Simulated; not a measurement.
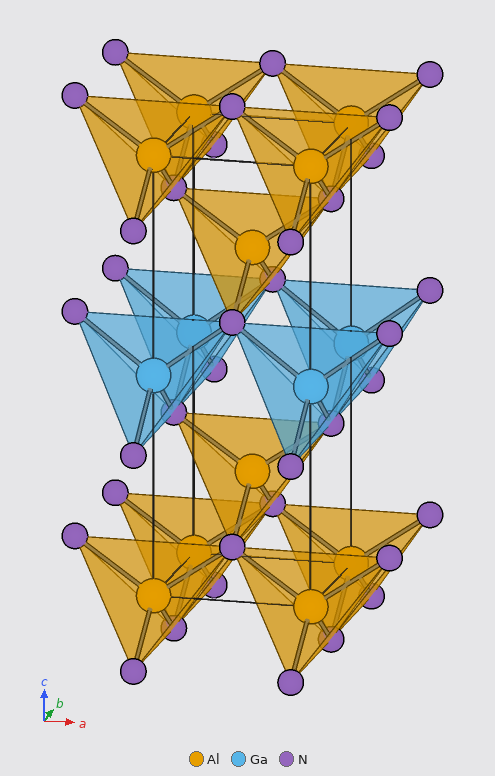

Shown here is a polyhedral view of the crystal, taken slightly off an axis. The wireframe shows the conventional unit cell. Some atoms of the next cells are drawn as well. Cell: a = 3.14 Å, b = 3.14 Å, c = 8.86 Å, α = 90.00°, β = 90.00°, γ = 90.00°.

Source of the structure: a structure type filled with these elements by a generator (whether the compound takes this form wasn't checked). Earlier steps of the study may have refined or changed the cell and positions. It was run through an electronic-structure code as a DFT input.

What can be read from this drawing?

Answer. The stoichiometry is Al3GaN4. Its lattice is primitive tetragonal, its space group P-4m2 (No. 115). In the cell are 3 Al, 1 Ga, 4 N, which makes 1 formula unit. The polyhedra are AlN4 tetrahedra and GaN4 tetrahedra; they share corners. About every Al there are four N in a tetrahedral arrangement at about 1.9 Å. Around each Ga lie four N in a tetrahedral arrangement at about 2.0 Å. N takes two kinds of site: 2g with four Al in a tetrahedral arrangement at about 1.9 Å; 2g with two Al and two Ga in a tetrahedral arrangement (about 1.9 Å to Al, 2.0 Å to Ga). The bonds build a three-dimensional framework.

Theory: DFT PBE, scalar-relativistic, plane waves, PAW. Numerical settings: plane waves up to 420 eV, an 8×8×4 mesh of k-points, Gaussian smearing of 0.02 eV, no spin polarisation.

What is the electronic character?

Answer. An insulator at this level, with a gap of 3.21 eV, direct.

What does a Bader analysis give?

Answer. Al +2.42 e; Ga +1.53 e; N -2.42 to -1.98 e.

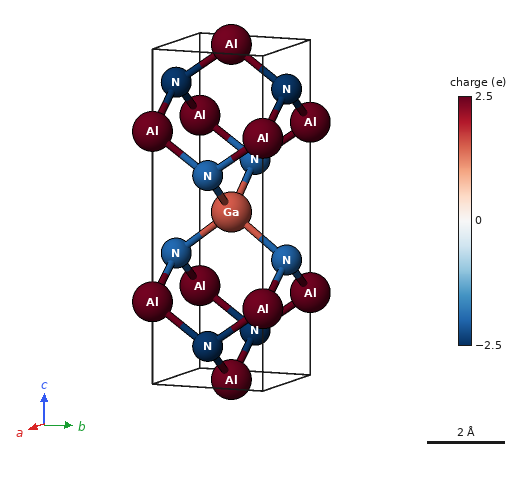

The atoms coloured by those charges. The run's cell of 8 atoms is drawn, so axes and origin can differ from the first picture.

Is this the optimised geometry for these settings?

Answer. Yes. All forces vanish to within 0.01 eV/Å. The pressure is 0.0 GPa, close to zero.

Time and hardware: the PBE single point behind this (8 atoms in its input) needed 5.1 min on one thread of Intel Xeon at 2.5 GHz (Skylake/Cascade Lake), with a peak memory of 0.55 GiB. The command was `dft run input.yaml --threads 1 --pin off --max-ram 2560MiB --backend cpu --events-out ev --progress --plain --runs-dir out`. The host was shared, and the program was a development build.
